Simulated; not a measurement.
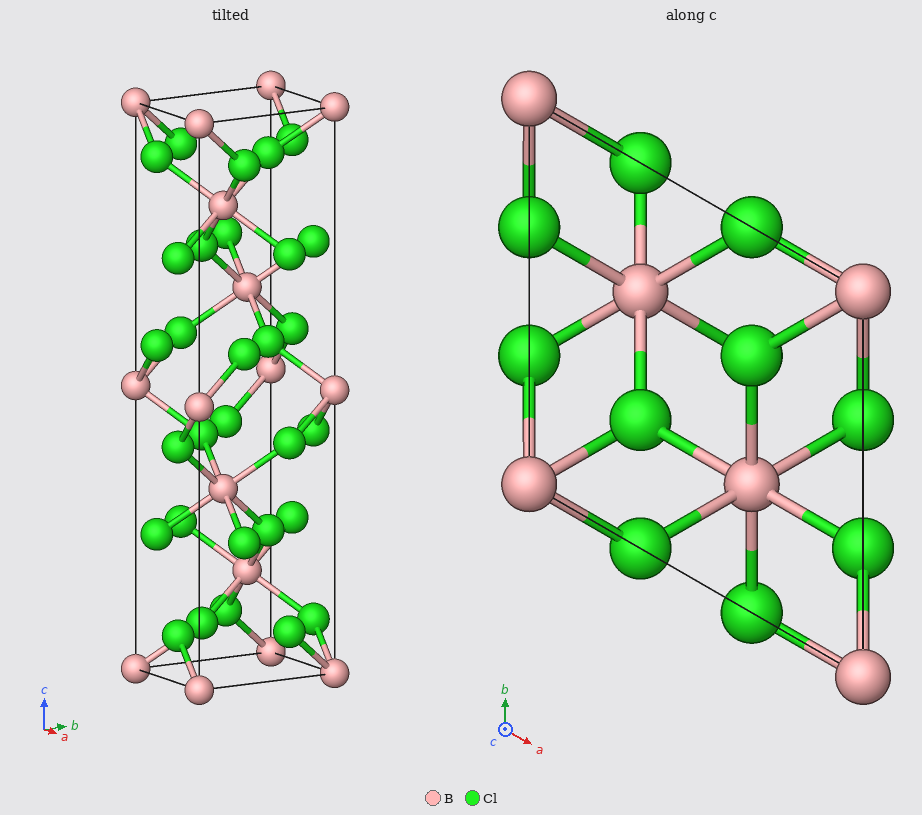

A ball-and-stick rendering, viewed slightly off an axis and along the c axis. One conventional unit cell is framed, with atoms on its boundary repeated. Cell: a = 6.02 Å, b = 6.02 Å, c = 16.90 Å, α = 90.00°, β = 90.00°, γ = 120.00°.

Shown is a generated cell, made by putting these elements into a known structure type (the compound may or may not exist in this form), as it stood before any relaxation. It went into a calculation with the program.

### Notes on the structure:

Its composition is BCl3. The symmetry is that of R-3c (No. 167), on a rhombohedral (trigonal R) lattice. Counting shared atoms by their share gives 6 B, 18 Cl, or 24 atoms. The B atoms are each bonded to six Cl in an octahedral arrangement at about 2.5 Å. Cl is surrounded by two B in a bent arrangement at about 2.5 Å. The bonds build a three-dimensional framework.

Setup: unnamed code, DFT, PAW plane waves, HSE06; a cutoff energy of 420 eV, k-points about 0.63 Å⁻¹ apart, Gaussian smearing of 0.011 eV, no spin polarisation.

### What is the band gap, if any?

A semiconductor at this level, with a gap of 0.99 eV on the k-mesh.

### What does a Bader analysis give?

B +1.02 e; Cl -0.34 e.

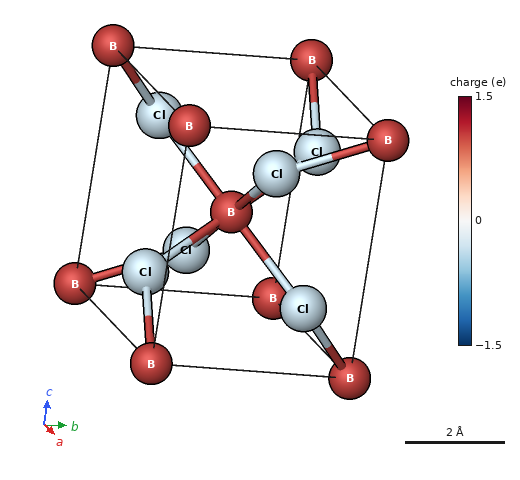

The atoms coloured by those charges. The run's cell of 8 atoms is drawn, so axes and origin can differ from the first picture.

### Does the calculation find this structure at rest?

No. The largest force is 1.34 eV/Å, on Cl. The pressure is -14.0 GPa, so the cell would contract.

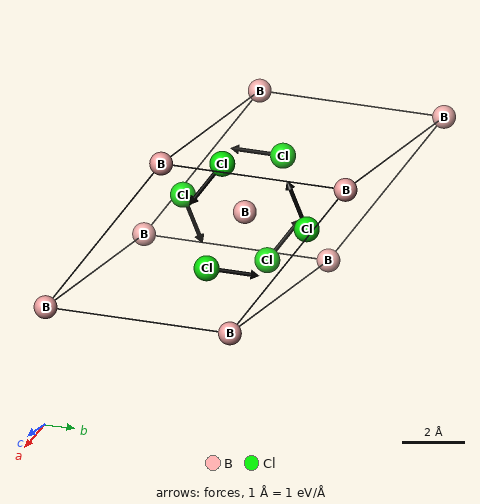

The forces as arrows. The run's cell of 8 atoms is drawn, so axes and origin can differ from the first picture.

The run behind this (8 atoms in its input) needed 31 s on 2 threads (processor not recorded). The program was a development build.
